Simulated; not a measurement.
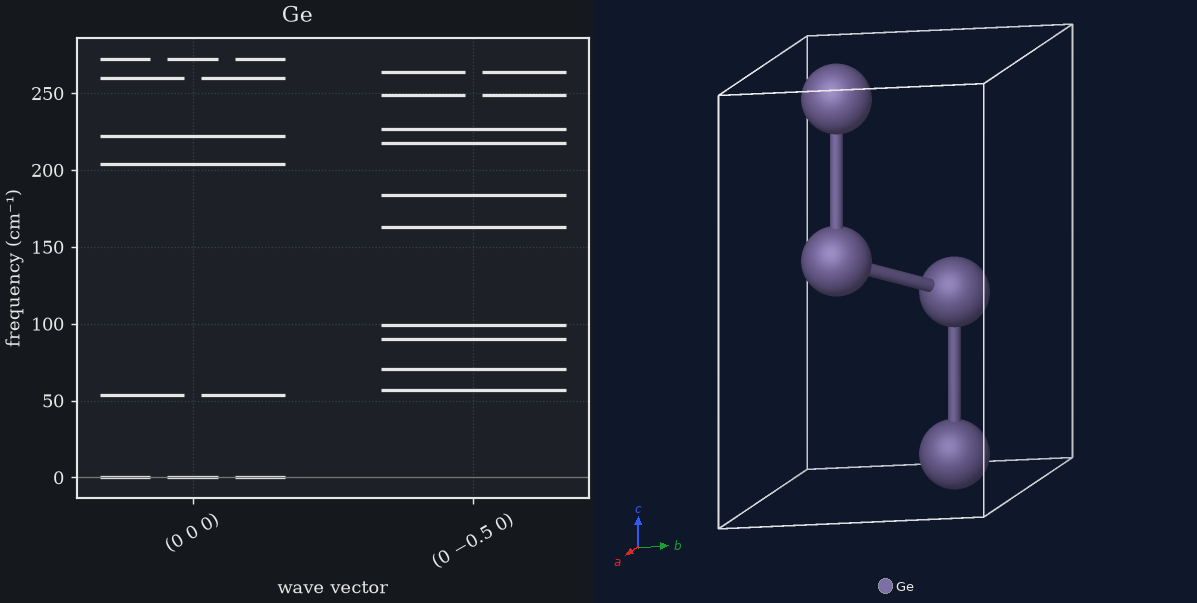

The picture above shows the phonon frequencies at several wave vectors (in fractions of the reciprocal vectors of the given cell) for Ge, space group P6_3/mmc (No. 194). Imaginary frequencies are drawn as negative. The cell is drawn beside the plot.

Structure:
```
CELL_PARAMETERS angstrom
4.05811 0.00000 0.00000
-2.02906 3.51443 0.00000
0.00000 0.00000 6.69588
ATOMIC_POSITIONS crystal
Ge 0.33333 0.66667 0.06289
Ge 0.66667 0.33333 0.56289
Ge 0.33333 0.66667 0.43711
Ge 0.66667 0.33333 0.93711
```

How it was computed, with an electronic-structure code: harmonic phonon frequencies at the irreducible points of a q mesh with atoms at rest in the given cell, q in fractions of the reciprocal cell vectors, no long-range term at q = 0, imaginary frequencies are negative, the first points where there are many; plane waves with PAW datasets. Level: PBE, no spin polarisation.

wave cutoff 420 eV; k mesh 12×12×8; occupations Fermi–Dirac; smearing width 0.15 eV; pressure 0 GPa; phonon method linear response; q mesh 2×2×1.

Is the structure dynamically stable by these modes?

Answer. No frequency is imaginary, so the structure is stable to these displacements at the wave vectors computed.

What is the highest frequency?

Answer. The highest mode among the wave vectors computed lies at 274.4 cm⁻¹, at (0 0 0).

Caveats: metal sensitive to the k mesh.

Run time: the PBE phonon run behind this took 22 min of wall time on one thread of Arm Neoverse V1, with a peak memory of 1.9 GiB. The command was `dft run input.yaml --threads 1 --pin off --max-ram 2560MiB --backend cpu --events-out ev --progress --plain --runs-dir out`. The host was shared, and the program was a development build.
